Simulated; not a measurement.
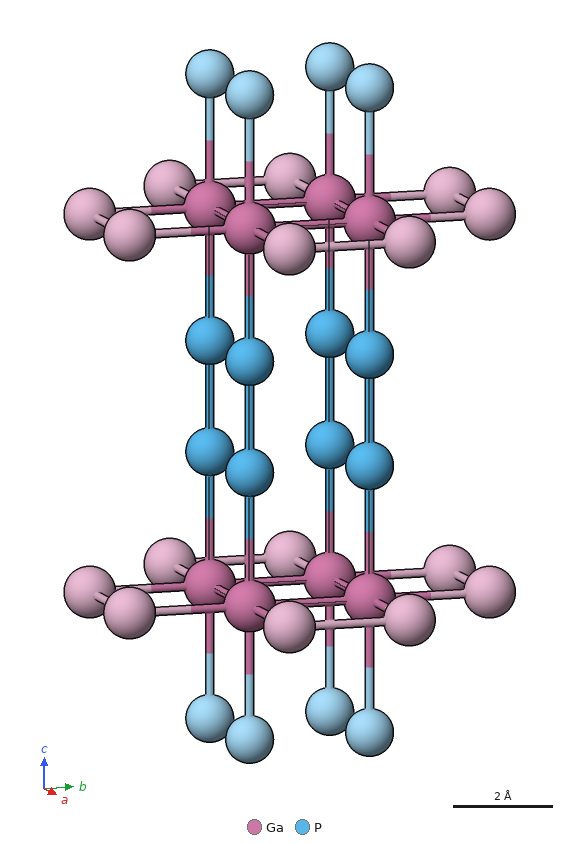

This ball-and-stick model is shown slightly off an axis. Atoms at the boundary of the conventional unit cell (the box) are drawn once for each face, edge or corner they touch. Periodic images bonded to atoms of the box are shown as well, in fainter colours. Cell: a = 2.56 Å, b = 2.56 Å, c = 7.76 Å, α = 90.00°, β = 90.00°, γ = 90.00°.

Provenance: a random cell made by a generator, so it need not be a real form of the compound. Earlier steps of the study, as a rule a relaxation of our own, may have changed the cell and positions, so they can lie some per cent off the listed ones. It was run through an electronic-structure code as a DFT input.

Question: Characterise what is shown.

Answer: Chemical formula GaP$_{2}$. The lattice is primitive tetragonal and the space group P4/mmm (No. 123). With Z = 1, the cell contains 1 Ga, 2 P.

Setup: unnamed code, DFT PBE, scalar-relativistic, plane waves, PAW; 420 eV cutoff, an 18×18×6 mesh of k-points, Gaussian smearing of 0.1 eV, no spin polarisation.

Question: Does it come out as a metal, or with a gap?

Answer: No gap: in this calculation bands cross the Fermi level.

Question: How are the electrons shared out in a Bader analysis?

Answer: Ga +0.17 e; P -0.09 e.

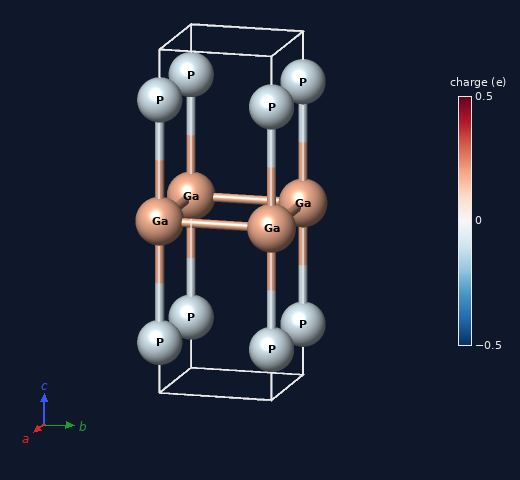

The atoms coloured by those charges. The run's cell of 3 atoms is drawn, so axes and origin can differ from the first picture.

Question: Do the forces and the stress vanish for this geometry?

Answer: Yes. All forces vanish to within 0.01 eV/Å. The pressure is 0.0 GPa, close to zero.

The PBE single point behind this (3 atoms in its input) needed 80 s (wall time) on one thread of Intel Xeon at 2.5 GHz (Skylake/Cascade Lake), with a peak memory of 0.52 GiB. Launch command: `dft run input.yaml --threads 1 --pin off --max-ram 2560MiB --backend cpu --events-out ev --progress --plain --runs-dir out`. The host was shared, and the program was a development build.
